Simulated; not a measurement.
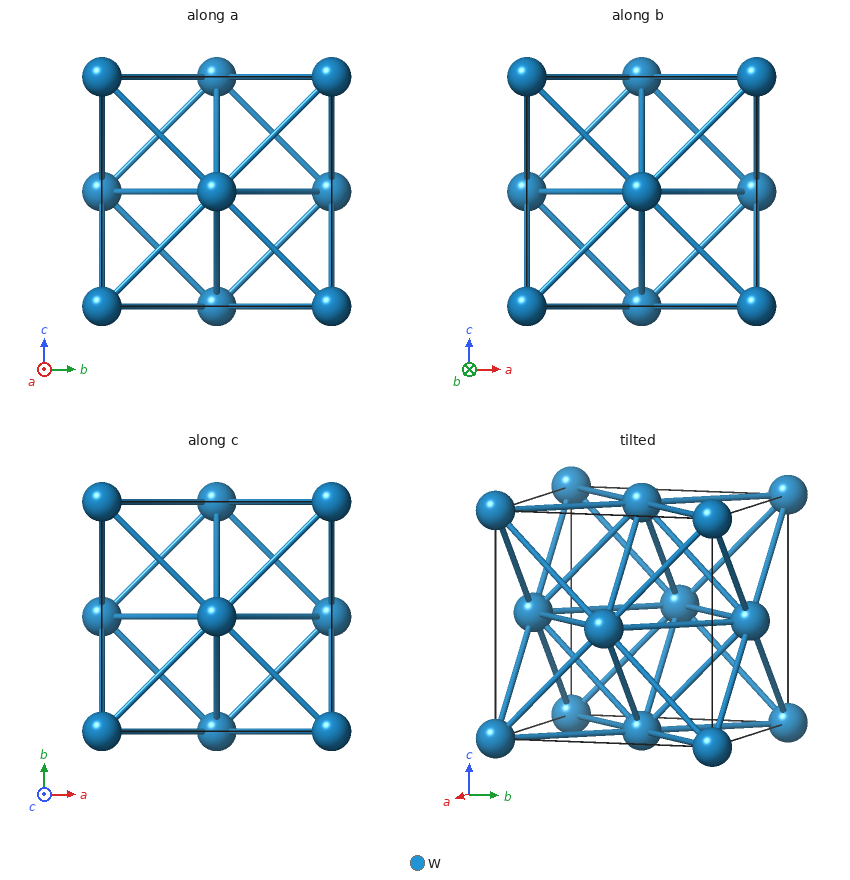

The image is a ball-and-stick drawing of a crystal, viewed along the a axis, along the b axis, along the c axis and slightly off an axis. The conventional unit cell is drawn as a box.

Lattice parameters: a = 4.1374 Å, b = 4.1374 Å, c = 4.1374 Å, α = 90.000°, β = 90.000°, γ = 90.000°.

Question: Put the structure into a CIF with its space group and independent sites.

Answer:
```cif
data_structure
_symmetry_space_group_name_H-M 'F m -3 m'
_symmetry_Int_Tables_number 225
_cell_length_a 4.1374
_cell_length_b 4.1374
_cell_length_c 4.1374
_cell_angle_alpha 90.000
_cell_angle_beta 90.000
_cell_angle_gamma 90.000
_cell_volume 70.82
loop_
_atom_site_label
_atom_site_type_symbol
_atom_site_symmetry_multiplicity
_atom_site_Wyckoff_symbol
_atom_site_fract_x
_atom_site_fract_y
_atom_site_fract_z
_atom_site_occupancy
W1 W 4 a 0.0000 0.0000 0.0000 1
```

The cell started as a structure type filled with this element by a generator (whether the element takes this form wasn't checked). Earlier steps of the study may have refined or changed the cell and positions. It went into a calculation with the program.

At this level of theory the cell isn't at rest (stretched, at -9 GPa), so its distances can differ from those at equilibrium, the more so the softer the solid.

The BLYP equation of state behind this took 0.86 s (wall time) on 2 threads of Arm Neoverse V1. The host was shared, and the program was a development build.
